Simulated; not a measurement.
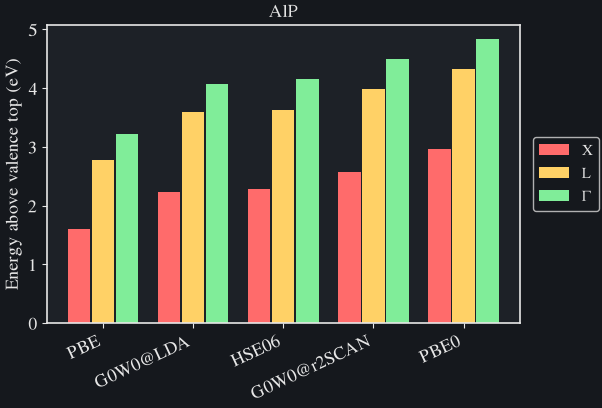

Lowest conduction level at each named k point, counted from the valence-band top at Γ, by several methods on one cell of zincblende AlP, space group F-43m (No. 216), 2 atoms in the primitive cell, relaxed with r2SCAN; cubic a = 5.479 Å. All runs are without spin-orbit coupling and carry no moments.

Q: How do the methods rank at X?

A: From low to high: PBE 1.60, G0W0@LDA 2.23, HSE06 2.28, G0W0@r2SCAN 2.57, PBE0 2.96 eV. Too close to rank are G0W0@LDA against HSE06 (different meshes).

Q: Do the methods agree on which of these conduction levels is lowest?

A: Yes: all put it at X.

| method | program | X (eV) | L (eV) | Γ (eV) |
| --- | --- | --- | --- | --- |
| PBE | unnamed code | 1.60 | 2.78 | 3.22 |
| G0W0@LDA | unnamed code | 2.23 | 3.60 | 4.07 |
| HSE06 | unnamed code | 2.28 | 3.63 | 4.16 |
| G0W0@r2SCAN | unnamed code | 2.57 | 3.99 | 4.49 |
| PBE0 | unnamed code | 2.96 | 4.32 | 4.83 |

Settings. PBE: built-in PAW set, 8×8×8 k mesh, 420 eV cutoff, Fermi-Dirac smearing of 0.02 eV. G0W0@LDA: LDA, built-in PAW set, 4×4×4 k mesh, 420 eV cutoff, fixed occupations, G0W0 with empty bands 154, screening cutoff 140 eV and frequency treatment contour deformation. HSE06: built-in PAW set, 6×6×6 k mesh, 420 eV cutoff, fixed occupations. G0W0@r2SCAN: r2SCAN, built-in PAW set, 6×6×6 k mesh, 500 eV cutoff, fixed occupations, G0W0 with empty bands 225, screening cutoff 180 eV and frequency treatment contour deformation. PBE0: built-in PAW set, 6×6×6 k mesh, 420 eV cutoff, fixed occupations.

These are five of the 9 methods that were run on this cell. G0W0@LDA, HSE06, G0W0@r2SCAN and PBE0: the PAW data sets were made with another functional. HSE06 and PBE0: the k mesh is thin for exact exchange. LDA, GGA and most meta-GGA functionals understate gaps. G0W0@LDA: the k mesh is coarse, so the values aren't converged. G0W0@r2SCAN: the k mesh is thin for GW. The GW runs differ in bands or cutoffs. The GW values are at finite bands, cutoffs and mesh, short of the basis limit.

Cost: 5 timed runs behind this (inputs of 2 atoms) took 2 to 62 s of wall time each (median 17 s), on 2 to 4 threads of AMD EPYC (Zen 3) or AMD EPYC 7R13 (Zen 3), where recorded, plus one NVIDIA H100 GPU for one of the runs. For example: PBE single point, 2 s on 4 threads; PBE0 single point, 32 s on 2 threads; HSE06 single point, 62 s on 4 threads. Launch command of the longest: `dft run input.yaml --threads 4 --pin off --max-ram 4608MiB --backend cpu --events-out ev --progress --plain --runs-dir out`. Each time covers all that its run computed. Some hosts were shared, and the program was a development build.
